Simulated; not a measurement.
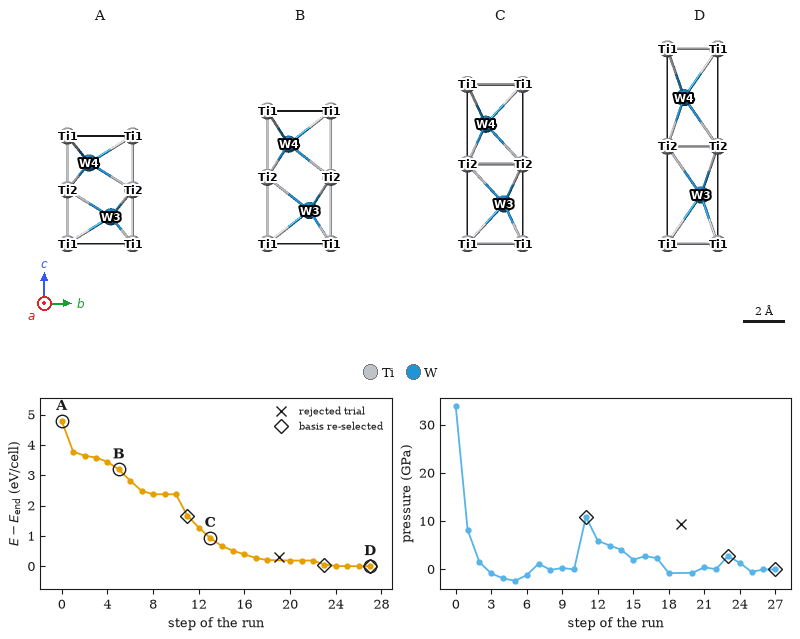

Frames of a relaxation of solid TiW (built on the nickel arsenide_194 type) (coarse preliminary run), marked on the history of the run. Style: ball-and-stick. Shown: the cell of the calculation, along the a axis.

Case: nickel arsenide type (P6_3/mmc, No. 194).

Method: DFT PBE, scalar-relativistic, plane waves, PAW.

The input:
```yaml
crystal:
  lattice:
    - [3.6814138594, 0.0, 0.0]
    - [-1.8407069297, 3.188197924, 0.0]
    - [0.0, 0.0, 5.2591630973]
  atoms:
    - { symbol: Ti, position: [0.0, 0.0, 0.0] }
    - { symbol: Ti, position: [0.0, 0.0, 0.5] }
    - { symbol: W, position: [0.3333333333, 0.6666666667, 0.25] }
    - { symbol: W, position: [0.6666666667, 0.3333333333, 0.75] }
basis:
  ecutwfc: 420
kpoints:
  mp_grid: { grid: [6, 6, 4] }
hamiltonian:
  xc: pbe
scf:
  occupations: { method: gaussian, width: 0.1 }
  lower_state_search: "off"
output:
  forces: true
  stress: true
  eigenvalues: true
relax:
  adjacent_minimum: "off"
  f_tol: 0.04
  max_steps: 70
  cell: { stress_tol: 0.4 }
```

Run as
```bash
dft run input.yaml --threads 1 --pin off --max-ram 2560MiB --backend cpu --events-out ev --progress --plain --runs-dir out
```

**What happens along the run?**

The energy falls by 4.789 eV per cell of the calculation in 23 accepted moves (27 points after the start). All forces vanish by symmetry, so only the cell relaxes. The pressure goes from 33.80 to −0.05 GPa. The line search rejected the trial step at point 19 of the run, counted from 0. The SCF was repeated 3 times at an unchanged geometry on a basis and grid sized afresh for the cell, which shifted the energy by 0.706 eV per cell of the calculation at most. The atoms keep their places relative to the cell (all moves are under 0.005 Å). Cell: a = b 3.681 → 2.841 Å (−22.8 %), c 5.259 → 9.513 Å (+80.9 %). Volume +7.8 %. Some distances before and after: Ti1–Ti2 2.630 → 4.756 Å, W3–W3 3.681 → 2.841 Å, Ti1–Ti1 3.681 → 2.841 Å, Ti1–W3 2.499 → 2.889 Å. Near contacts open: Ti1–Ti2 (2.63 → 4.76 Å). Among the angles between lasting bonds that change: Ti1–W3–Ti2 63.5° → 110.8°, W3–Ti1–W4 85.1° → 121.1°, Ti1–W3–Ti1 94.9° → 58.9°. The space group stays P6_3/mmc (No. 194). Cost: 60 s on 1 thread of Arm Neoverse V2, on a shared host, peak memory 0.36 GiB. Energy changes below include the shifts from bases selected anew. From step 0 to 5: volume +16.3 %, energy −1.599 eV per cell of the calculation. From step 5 to 13: volume −8.9 %, energy −2.258 eV per cell of the calculation. From step 13 to 27: volume +1.7 %, energy −0.932 eV per cell of the calculation.
